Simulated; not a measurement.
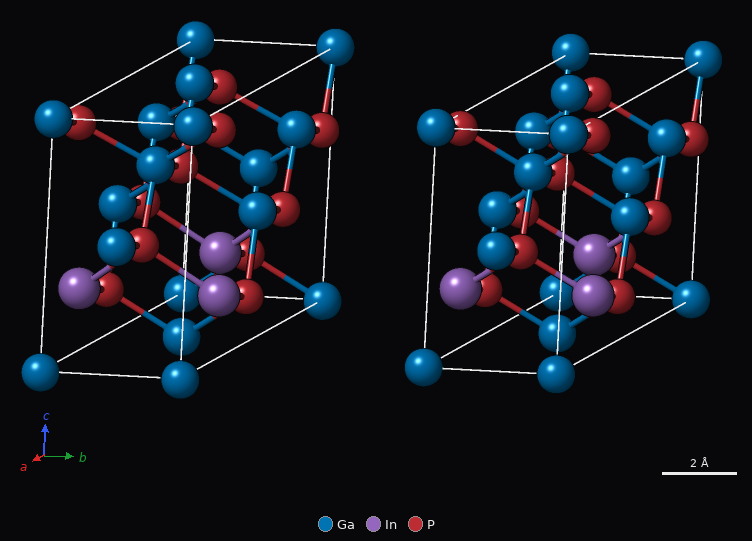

Two geometries of crystalline InGa₃P₄ (a generated structure, set up in Cm), drawn at one scale. One is the start of a relaxation, the other its converged end. A ball-and-stick model of the conventional cell (2 times the calculation's cell), seen slightly off an axis. Lengths and directions refer to the drawn axes.

Level of theory: DFT, PBE, plane waves, PAW. (plane-wave cutoff 420 eV; k-point mesh 6 × 6 × 4; occupations fermi dirac; smearing width 0.02 eV; no spin polarisation; cell and atoms relaxed; force threshold 0.005 eV/Å)

Question: Which one is relaxed?

Answer: The left one is the relaxed one. The largest move relative to the cell is that of a P atom, 0.14 Å along [1 0 3]. By element the largest moves are P 0.14 Å, Ga 0.05 Å, In 0.01 Å. The drawn cell changes as follows: a 12.485 → 13.175 Å (+5.5 %), b 3.764 → 3.970 Å (+5.5 %), c 6.520 → 6.891 Å (+5.7 %); the volume changes by +17.7 %. Among the contacts that change: In–P 2.305 → 2.561 Å, In–P 2.305 → 2.540 Å, Ga–P 2.305 → 2.427 Å, Ga–P 2.305 → 2.400 Å. Among the angles between lasting bonds that change: P–In–P 109.5° → 103.8°, In–P–In 109.5° → 103.8°, Ga–P–Ga 109.5° → 114.1°. The space group stays Cm (No. 8). After 5 accepted moves (7 points after the start) the energy has fallen by 209 meV per atom. The largest force component goes from 2.4 to 0.00051 eV/Å. Pressure: 18.08 GPa at the start and 0.00 GPa at the end. The SCF was repeated twice at an unchanged geometry on a basis and grid sized afresh for the cell, which shifted the energy by 1.6 meV per atom at most. The run took 96 s on 2 threads of AMD EPYC 7R13 Processor (Zen 3), with other jobs on the host, peak memory 0.78 GiB.
